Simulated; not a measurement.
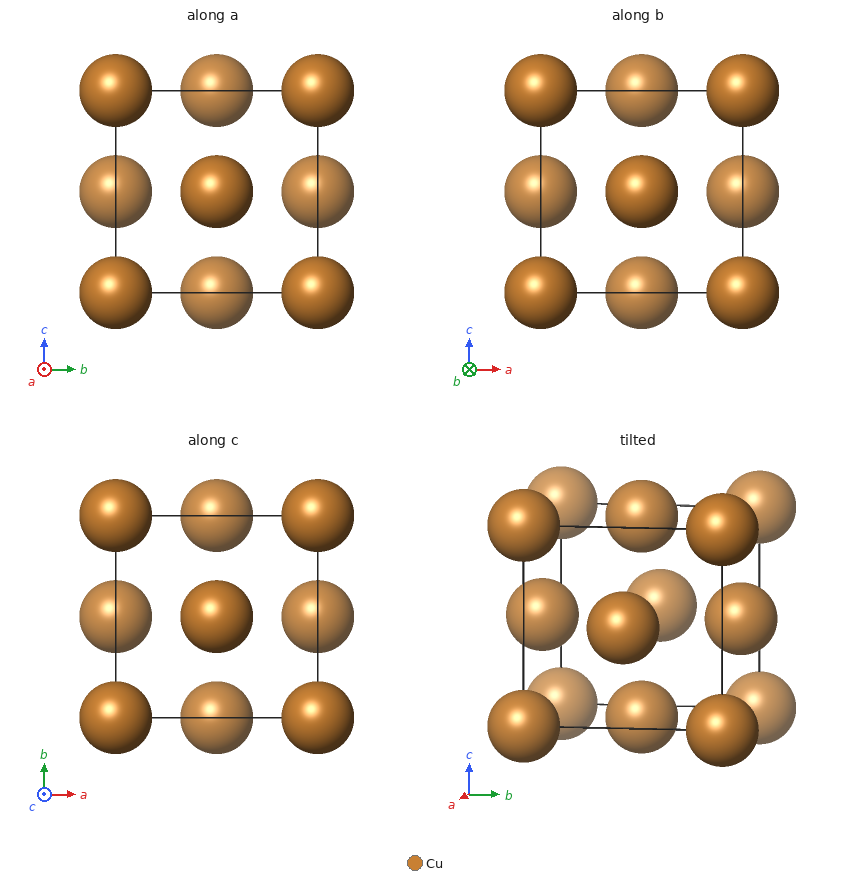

A spheres-only rendering, viewed along the a axis, along the b axis, along the c axis and slightly off an axis. Lines trace the edges of the conventional unit cell.

Lattice parameters: a = 3.519 Å, b = 3.519 Å, c = 3.519 Å, α = 90.00°, β = 90.00°, γ = 90.00°.

Question: Turn the picture into a table of Wyckoff sites.

Answer: Space group Fm-3m (No. 225).
| atom | site | x | y | z |
| --- | --- | --- | --- | --- |
| Cu | 4a | 0.0000 | 0.0000 | 0.0000 |

The initial geometry was the standard structure of this element. The cell was then set to another volume. The program was used for an electronic-structure calculation on it.

Time and hardware: the LDA single point behind this needed 0.65 s of wall time on 4 threads (processor not recorded). The program was a development build.
